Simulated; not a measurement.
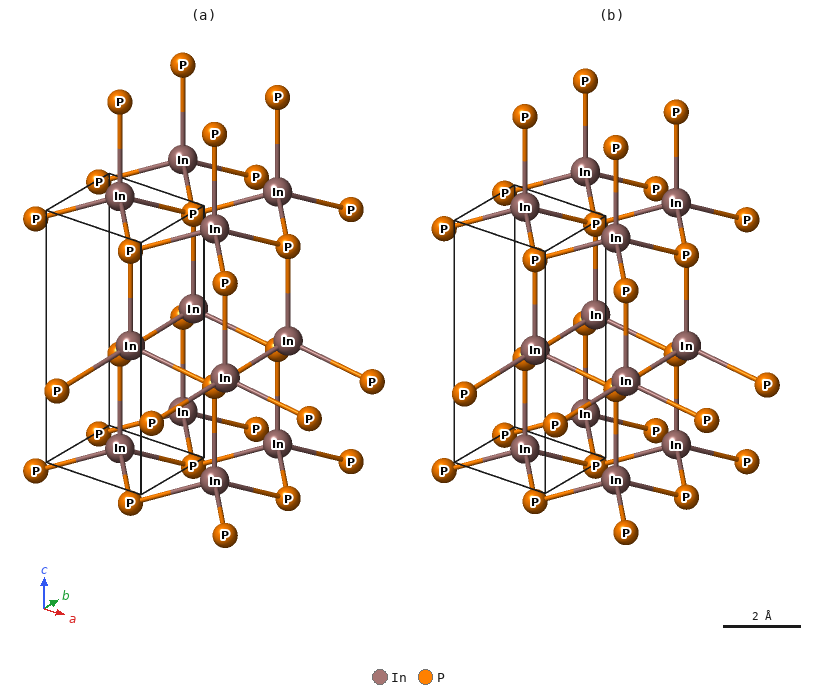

Left: crystalline InP (built on the wurtzite type) at its r2SCAN-relaxed geometry. Right: the same structure after one change, at the same scale. A ball-and-stick model of the cell of the calculation, repeated 2 × 2 × 1 with one cell outlined, seen slightly off an axis.

Level of theory: DFT, HSE06, plane waves, PAW. Settings: plane-wave cutoff 420 eV; k-point mesh 6 × 6 × 4; occupations fixed; no spin polarisation.

Question: What was changed?

Answer: All lengths are scaled by −4.0 % (volume −11.5 %). The atoms were relaxed with r2SCAN under that strain, and this is a single point on that geometry.

Question: How do the computed properties respond?

Answer: The energy rises by 86.9 meV per atom. Pressure: −0.2 GPa before, 10.7 GPa after. The principal stresses (compression positive) are 10.9 GPa along c and 10.7 GPa across it. The forces stay under 0.01 eV/Å. Near-neighbour distances before and after: In–P 2.558 → 2.455 Å. The space group stays P6_3mc (No. 186).

Time and hardware: of two timed runs behind this (HSE06 single point; inputs of 4 atoms), the shorter needed 82 s of wall time and the longer 87 s, on 2 threads (processor not recorded). The program was a development build.
